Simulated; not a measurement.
## Ag3PO4: field-gradient calculation (part 2 of 2)

The same run, continued: Ag3PO4 (P-43n, 16 atoms in the cell); DFT, LDA, plane-wave PAW, default files, scalar-relativistic, frozen cores, no spin polarisation; cutoff 420 eV, 4×4×4 k-mesh, Fermi–Dirac smearing of 0.02 eV. It belongs to a series of runs on one base structure; here: functional LDA at the relaxed positions.

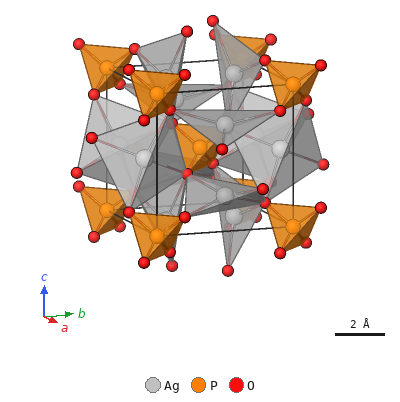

*The structure (polyhedral view of the cell of the calculation, seen slightly off an axis; polyhedra are completed across the faces of the cell).*

### Output, continued
```
  k-point 2: bands = ["-80.1060", "-80.1060", "-80.1044", "-80.1044", "-80.1028", "-80.1028", "-43.8472", "-43.8472", "-43.8205", "-43.8205", "-43.7938", "-43.7938", "-43.6300", "-43.6300", "-43.6280", "-43.6280", "-43.6258", "-43.6258", "-43.6242", "-43.6242", "-43.6236", "-43.6236", "-43.6231", "-43.6231", "-11.6261", "-11.6261", "-9.1277", "-9.1277", "-9.1199", "-9.1199", "-9.0908", "-9.0908", "0.8015", "0.8015", "2.8350", "2.8350", "3.1395", "3.1395", "3.1829", "3.1829", "4.3879", "4.3879", "4.7945", "4.7945", "4.9481", "4.9481", "5.1384", "5.1384", "5.4443", "5.4443", "5.6438", "5.6438", "6.2534", "6.2534", "6.2871", "6.2871", "6.3088", "6.3088", "6.9631", "6.9631", "7.2679", "7.2679", "7.3236", "7.3236", "7.3758", "7.3758", "7.3926", "7.3926", "7.6652", "7.6652", "7.7296", "7.7296", "7.8441", "7.8441", "7.9387", "7.9387", "8.2729", "8.2729", "8.2900", "8.2900", "8.6375", "8.6375", "9.1228", "9.1228", "9.2567", "9.2567", "11.4166", "11.4166", "13.7833", "13.7833", "14.1623", "14.1623", "15.6904", "15.6904", "15.9174", "15.9174", "17.1121", "17.1121", "18.2342", "18.2342", "18.3565", "18.3565", "18.3574", "18.3574"]
  k-point 9: bands = ["-80.1044", "-80.1044", "-80.1044", "-80.1044", "-80.1044", "-80.1044", "-43.8205", "-43.8205", "-43.8205", "-43.8205", "-43.8205", "-43.8205", "-43.6288", "-43.6288", "-43.6258", "-43.6258", "-43.6258", "-43.6258", "-43.6258", "-43.6258", "-43.6243", "-43.6243", "-43.6243", "-43.6243", "-11.6036", "-11.6036", "-9.1267", "-9.1267", "-9.1267", "-9.1267", "-9.1267", "-9.1267", "1.0738", "1.0738", "2.8338", "2.8338", "2.8338", "2.8338", "2.8338", "2.8338", "4.9122", "4.9122", "4.9122", "4.9122", "4.9122", "4.9122", "4.9184", "4.9184", "4.9184", "4.9184", "6.4317", "6.4317", "6.4317", "6.4317", "6.4317", "6.4317", "6.9892", "6.9892", "6.9892", "6.9892", "6.9892", "6.9892", "7.3550", "7.3550", "7.3550", "7.3550", "7.3550", "7.3550", "7.4052", "7.4052", "7.8696", "7.8696", "7.8696", "7.8696", "7.8696", "7.8696", "7.9056", "7.9056", "7.9056", "7.9056", "8.9005", "8.9005", "8.9005", "8.9005", "8.9005", "8.9005", "12.7882", "12.7882", "12.7882", "12.7882", "12.7882", "12.7882", "14.9513", "14.9513", "17.7514", "17.7514", "17.7514", "17.7514", "17.7514", "17.7514", "19.4606", "19.4606", "19.4606", "19.4606"]
--- Löwdin populations: 16 sites ---
  site symbol       q [e]
     0     Ag     18.3506
     1     Ag     18.3506
     2     Ag     18.3506
     3     Ag     18.3506
     4     Ag     18.3506
     5     Ag     18.3506
     6      P      2.9550
     7      P      2.9550
     8      O      6.8425
     9      O      6.8425
    10      O      6.8425
    11      O      6.8425
    12      O      6.8425
    13      O      6.8425
    14      O      6.8425
    15      O      6.8425
  spilling = 0.007247 (of n_electrons = 172.000000)
```

### File populations.tsv
```
# site	symbol	l	j	q
# orbitals = lowdin
# n_electrons = 172.000000
# spilling = 0.007247
0	Ag	0_4S	-	1.996034
0	Ag	0_5S	-	0.454248
0	Ag	1_4P	-	5.997360
0	Ag	2_4D	-	9.902916
1	Ag	0_4S	-	1.996034
1	Ag	0_5S	-	0.454248
1	Ag	1_4P	-	5.997360
1	Ag	2_4D	-	9.902916
2	Ag	0_4S	-	1.996034
2	Ag	0_5S	-	0.454248
2	Ag	1_4P	-	5.997360
2	Ag	2_4D	-	9.902916
3	Ag	0_4S	-	1.996034
3	Ag	0_5S	-	0.454248
3	Ag	1_4P	-	5.997360
3	Ag	2_4D	-	9.902916
4	Ag	0_4S	-	1.996034
4	Ag	0_5S	-	0.454248
4	Ag	1_4P	-	5.997360
4	Ag	2_4D	-	9.902916
5	Ag	0_4S	-	1.996034
5	Ag	0_5S	-	0.454248
5	Ag	1_4P	-	5.997360
5	Ag	2_4D	-	9.902916
6	P	0_3S	-	0.816256
6	P	1_3P	-	2.138727
7	P	0_3S	-	0.816256
7	P	1_3P	-	2.138727
8	O	0_2S	-	1.750424
8	O	1_2P	-	5.092091
9	O	0_2S	-	1.750424
9	O	1_2P	-	5.092091
10	O	0_2S	-	1.750424
10	O	1_2P	-	5.092091
11	O	0_2S	-	1.750424
11	O	1_2P	-	5.092091
12	O	0_2S	-	1.750424
12	O	1_2P	-	5.092091
13	O	0_2S	-	1.750424
13	O	1_2P	-	5.092091
14	O	0_2S	-	1.750424
14	O	1_2P	-	5.092091
15	O	0_2S	-	1.750424
15	O	1_2P	-	5.092091
```

### File rho_z.tsv
```
# z_ang	rho[e/angstrom^3]
# format = dft-planar-average/11
# lattice	6.026000000	0.000000000	0.000000000
# lattice	0.000000000	6.026000000	0.000000000
# lattice	0.000000000	0.000000000	6.026000000
# sites	16
# site	47	1.506500000	0.000000000	3.013000000
# site	47	3.013000000	1.506500000	0.000000000
# site	47	4.519500000	0.000000000	3.013000000
# site	47	3.013000000	4.519500000	0.000000000
# site	47	0.000000000	3.013000000	1.506500000
# site	47	0.000000000	3.013000000	4.519500000
# site	15	0.000000000	0.000000000	0.000000000
# site	15	3.013000000	3.013000000	3.013000000
# site	8	0.902663447	0.902663447	0.902663447
# site	8	3.915663447	2.110336553	2.110336553
# site	8	5.123336553	5.123336553	0.902663447
# site	8	2.110336553	3.915663447	2.110336553
# site	8	0.902663447	5.123336553	5.123336553
# site	8	3.915663447	3.915663447	3.915663447
# site	8	5.123336553	0.902663447	5.123336553
# site	8	2.110336553	2.110336553	3.915663447
0.000000	1.172546e0
0.133911	1.121082e0
0.267822	9.886812e-1
0.401733	8.310335e-1
0.535644	7.038856e-1
0.669556	6.343437e-1
0.803467	6.213719e-1
0.937378	6.465546e-1
1.071289	6.849669e-1
1.205200	7.188533e-1
1.339111	7.419231e-1
1.473022	7.521643e-1
1.606933	7.487294e-1
1.740844	7.318932e-1
1.874756	7.030638e-1
2.008667	6.655252e-1
2.142578	6.307570e-1
2.276489	6.216426e-1
2.410400	6.614529e-1
2.544311	7.611702e-1
2.678222	9.090494e-1
2.812133	1.062012e0
2.946044	1.159325e0
3.079956	1.159325e0
3.213867	1.062012e0
3.347778	9.090494e-1
3.481689	7.611702e-1
3.615600	6.614529e-1
3.749511	6.216426e-1
3.883422	6.307570e-1
4.017333	6.655252e-1
4.151244	7.030638e-1
4.285156	7.318932e-1
4.419067	7.487294e-1
4.552978	7.521643e-1
4.686889	7.419231e-1
4.820800	7.188533e-1
4.954711	6.849669e-1
5.088622	6.465546e-1
5.222533	6.213719e-1
5.356444	6.343437e-1
5.490356	7.038856e-1
5.624267	8.310335e-1
5.758178	9.886812e-1
5.892089	1.121082e0
```

### File v_z.tsv
```
# z_ang	v_es[eV]	v_tot[eV]
# format = dft-planar-average/11
# xc	lda
# density_cutoff_ev	1680
# datasets	Ag=:simpson_from_first_knot:soft	P=:simpson_from_first_knot:soft	O=:simpson_from_first_knot:soft
# lattice	6.026000000	0.000000000	0.000000000
# lattice	0.000000000	6.026000000	0.000000000
# lattice	0.000000000	0.000000000	6.026000000
# sites	16
# site	47	1.506500000	0.000000000	3.013000000
# site	47	3.013000000	1.506500000	0.000000000
# site	47	4.519500000	0.000000000	3.013000000
# site	47	3.013000000	4.519500000	0.000000000
# site	47	0.000000000	3.013000000	1.506500000
# site	47	0.000000000	3.013000000	4.519500000
# site	15	0.000000000	0.000000000	0.000000000
# site	15	3.013000000	3.013000000	3.013000000
# site	8	0.902663447	0.902663447	0.902663447
# site	8	3.915663447	2.110336553	2.110336553
# site	8	5.123336553	5.123336553	0.902663447
# site	8	2.110336553	3.915663447	2.110336553
# site	8	0.902663447	5.123336553	5.123336553
# site	8	3.915663447	3.915663447	3.915663447
# site	8	5.123336553	0.902663447	5.123336553
# site	8	2.110336553	2.110336553	3.915663447
0.000000	3.802854e0	-7.896681e0
0.133911	4.014962e0	-7.660052e0
0.267822	4.357663e0	-7.251476e0
0.401733	4.699048e0	-6.815965e0
0.535644	5.223301e0	-6.171526e0
0.669556	5.814353e0	-5.432486e0
0.803467	6.420700e0	-4.662291e0
0.937378	7.050460e0	-3.877254e0
1.071289	7.702596e0	-3.098428e0
1.205200	8.376406e0	-2.331678e0
1.339111	9.088655e0	-1.557222e0
1.473022	9.539826e0	-1.076566e0
1.606933	9.376946e0	-1.249588e0
1.740844	8.736388e0	-1.936875e0
1.874756	8.033372e0	-2.717115e0
2.008667	7.374806e0	-3.485333e0
2.142578	6.732732e0	-4.269979e0
2.276489	6.114029e0	-5.051470e0
2.410400	5.518668e0	-5.805315e0
2.544311	4.940661e0	-6.517794e0
2.678222	4.512582e0	-7.052562e0
2.812133	4.194423e0	-7.451889e0
2.946044	3.863271e0	-7.829993e0
3.079956	3.863271e0	-7.829993e0
3.213867	4.194423e0	-7.451889e0
3.347778	4.512582e0	-7.052562e0
3.481689	4.940661e0	-6.517794e0
3.615600	5.518668e0	-5.805315e0
3.749511	6.114029e0	-5.051470e0
3.883422	6.732732e0	-4.269979e0
4.017333	7.374806e0	-3.485333e0
4.151244	8.033372e0	-2.717115e0
4.285156	8.736388e0	-1.936875e0
4.419067	9.376946e0	-1.249588e0
4.552978	9.539826e0	-1.076566e0
4.686889	9.088655e0	-1.557222e0
4.820800	8.376406e0	-2.331678e0
4.954711	7.702596e0	-3.098428e0
5.088622	7.050460e0	-3.877254e0
5.222533	6.420700e0	-4.662291e0
5.356444	5.814353e0	-5.432486e0
5.490356	5.223301e0	-6.171526e0
5.624267	4.699048e0	-6.815965e0
5.758178	4.357663e0	-7.251476e0
5.892089	4.014962e0	-7.660052e0
```

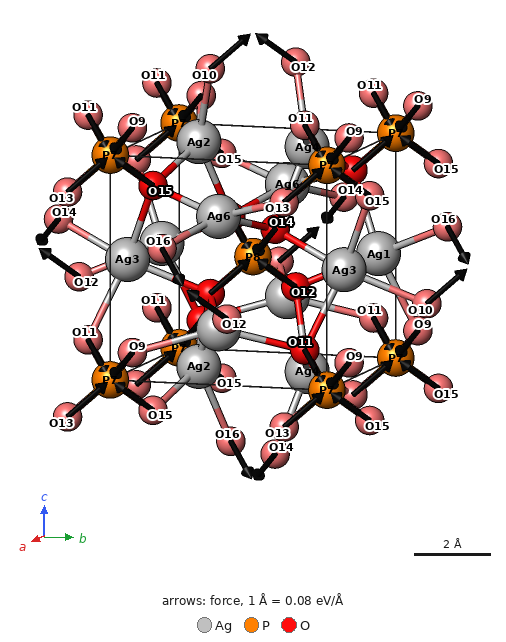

*Forces on the atoms as black arrows (ball-and-stick view of the cell of the calculation, seen slightly off an axis; neighbours outside the cell are drawn fainter; atoms are numbered from 1 in the order of the input).*

The largest act on all 8 O atoms (0.12 eV/Å). The geometry is not a stationary point of this energy.

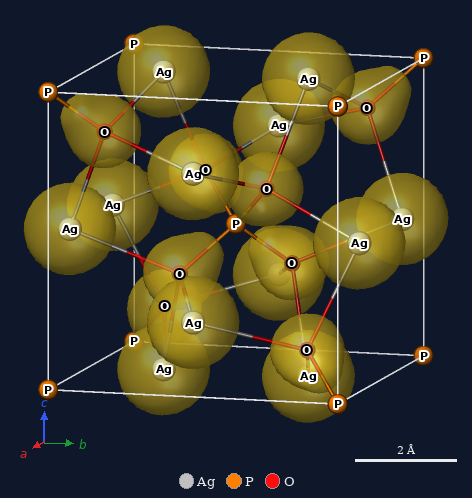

*Isosurface of the valence electron density at 1 e/Å³ (yellow), seen slightly off an axis. Sticks mark near contacts. The outline is the cell set on symmetry axes.*

At this value the density breaks into separate islands; it holds about 75 % of the electrons treated as valence (semicore included). It is pinched off along the Ag–O (2.37 Å) contacts. On the grid the lowest density along these lines, outside the cores, is 1.5 e/Å³ (P–O, 1.56 Å) and 0.33 e/Å³ (Ag–O, 2.37 Å). The plotted fields are those of the smooth pseudo-waves, so they aren't physical inside the PAW spheres.

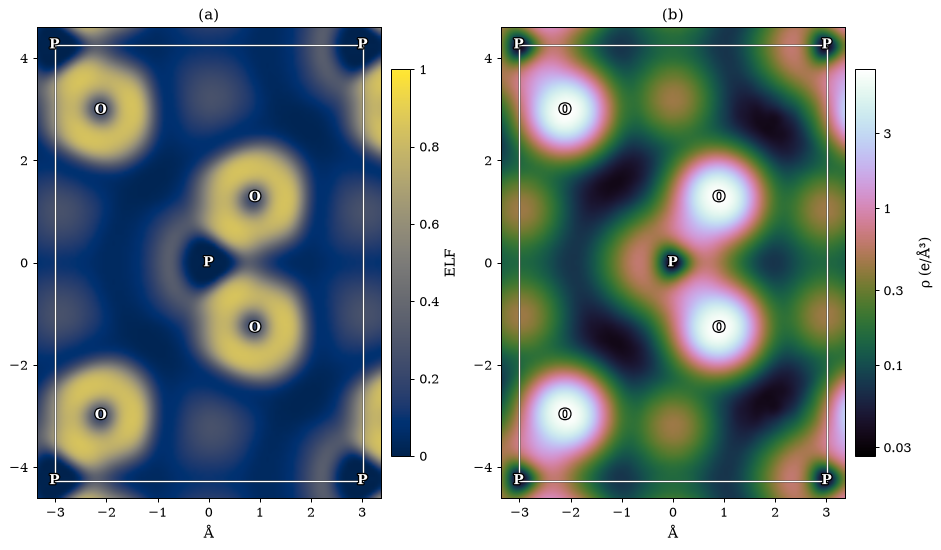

*(a) ELF; (b) valence electron density on the (011̄) plane of the conventional cell.*

The section cuts through P and O sites. Away from the nuclei the density in this plane falls to 0.04 e/Å³ at its lowest.

The run was set up as follows.

### The input
```yaml
crystal:
  lattice:
    - [6.026, 0.0, 0.0]
    - [0.0, 6.026, 0.0]
    - [0.0, 0.0, 6.026]
  atoms:
    - { symbol: Ag, position: [0.25, 0.0, 0.5] }
    - { symbol: Ag, position: [0.5, 0.25, 0.0] }
    - { symbol: Ag, position: [0.75, 0.0, 0.5] }
    - { symbol: Ag, position: [0.5, 0.75, 0.0] }
    - { symbol: Ag, position: [0.0, 0.5, 0.25] }
    - { symbol: Ag, position: [0.0, 0.5, 0.75] }
    - { symbol: P, position: [0.0, 0.0, 0.0] }
    - { symbol: P, position: [0.5, 0.5, 0.5] }
    - { symbol: O, position: [0.1497947971, 0.1497947971, 0.1497947971] }
    - { symbol: O, position: [0.6497947971, 0.3502052029, 0.3502052029] }
    - { symbol: O, position: [0.8502052029, 0.8502052029, 0.1497947971] }
    - { symbol: O, position: [0.3502052029, 0.6497947971, 0.3502052029] }
    - { symbol: O, position: [0.1497947971, 0.8502052029, 0.8502052029] }
    - { symbol: O, position: [0.6497947971, 0.6497947971, 0.6497947971] }
    - { symbol: O, position: [0.8502052029, 0.1497947971, 0.8502052029] }
    - { symbol: O, position: [0.3502052029, 0.3502052029, 0.6497947971] }
kpoints:
  mp_grid: { grid: [4, 4, 4] }
scf:
  occupations: { method: fermi_dirac, width: 0.02 }
hamiltonian:
  xc: lda
  pseudopotentials: { kind: paw, frozen_core: stored }
output:
  forces: true
  stress: true
  populations: true
  efg: { quadrupole_moments_barn: { O: -0.02558 } }
  write_density: true
  write_potential: true
  elf: true
  volumetric_format: npy
```

Command:
```bash
dft run input.yaml --threads 1 --pin off --max-ram 3072MiB --backend cpu --events-out ev --progress --plain --runs-dir out
```

### Summary

- outcome: converged
- space group (tolerance 0.01 Å): P-43n (218)
- electrons treated: 172
- free energy: −50638.7160 eV
- Fermi energy: 9.655 eV
- pressure: −6.93 GPa
- field gradient V_zz (10²¹ V/m²): Ag 10.30, Ag 10.30, Ag 10.30, Ag 10.30, Ag 10.30, Ag 10.30, P 0.0000, P 0.0000 (the first 8 of 16 sites)
- largest force (length of the vector), held atoms and coordinates included: 0.119 eV/Å
- hardware: 1 thread of Intel Xeon (Granite Rapids), 64 GiB of memory available, shared host
- wall time: 15 s
- peak memory: 0.54 GiB

The program warns: the field gradients leave out spin–orbit coupling; the PAW datasets were made with another functional. The cell is under a tension of 6.9 GPa at this level, so it is not at its volume of zero pressure.
